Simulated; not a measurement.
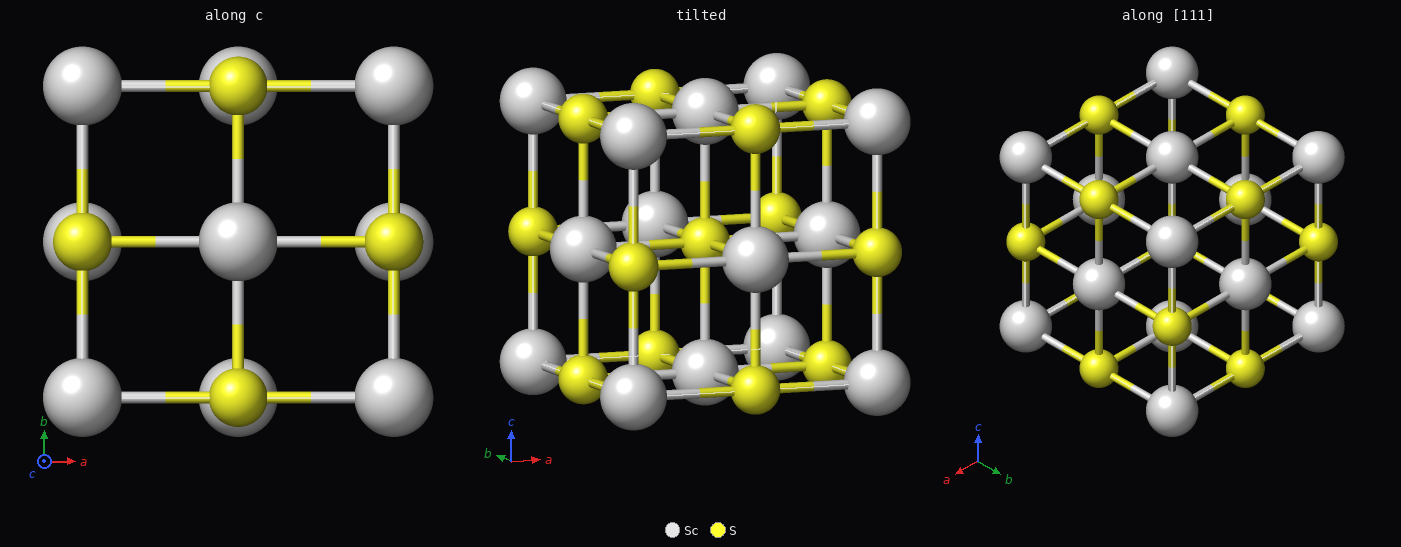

Ball-and-stick model, viewed along the c axis, slightly off an axis and along [111]. The conventional unit cell is drawn as a box.

### Count the atoms and give the formula.

ScS. The cell holds 4 Sc, 4 S, counting shared atoms by their share.

### What structure family is shown?

Rock salt (NaCl type).

### What lies around S?

Six Sc in an octahedral arrangement.

### What is the topology of the bonding, in broad terms?

The bonds build a three-dimensional framework.

Source of the structure: a textbook structure type filled with these elements (whether it is the usual form wasn't checked). Atoms and cell were optimised with DFT PBE, scalar-relativistic, plane waves, PAW.

Run time: the PBE cell relaxation behind this (2 atoms in its input) took 21 s on one thread of Arm Neoverse V1, with a peak memory of 0.4 GiB. The host was shared, and the program was a development build.
